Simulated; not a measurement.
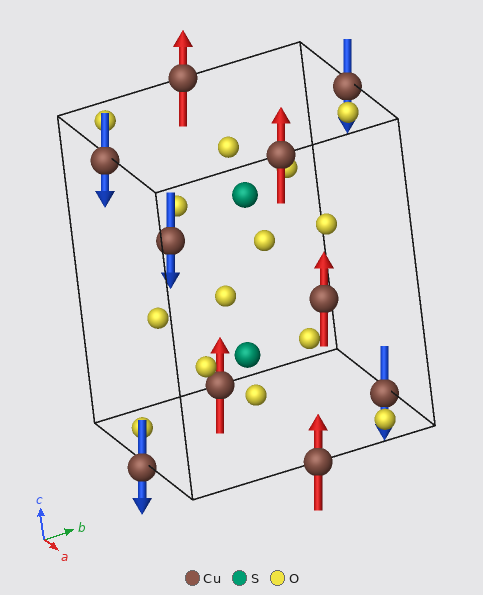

We look at a spheres-only model of the crystal slightly off an axis. Lines trace the edges of the simulation cell. Arrows are the site magnetic moments above 0.25 μB (those induced on non-metal atoms are left out); longer means larger, and red and blue are up and down (without spin-orbit coupling the axis itself is arbitrary).

This is the lowest state found for Cu2SO5. Results below were computed with DFT, PAW plane waves, PBE+U; the settings were a basis cut at 420 eV, a 4×4×3 grid in reciprocal space, Fermi-Dirac smearing of 0.053 eV, U_eff = 2.35 eV on Cu d, collinear spins.

Classify the order and state the moments.

Answer. Antiferromagnetic (within this cell). Site moments: 2 Cu +0.5 to +0.6 μB and 2 Cu −0.5 to −0.6 μB. The net spin moment of the whole cell is 0.0 μB.

The model is a known structure type with the cell strained and the atoms shaken on purpose; its atoms and cell weren't optimised. It went into a calculation with the program.

At this level of theory the cell isn't at rest (compressed, at 8 GPa and force components up to 21.7 eV/Å), so its distances can differ from those at equilibrium, the more so the softer the solid, and its magnetic state may change on relaxation.

The run behind this (16 atoms in its input) needed 85 s on 2 threads (processor not recorded). The program was a development build.
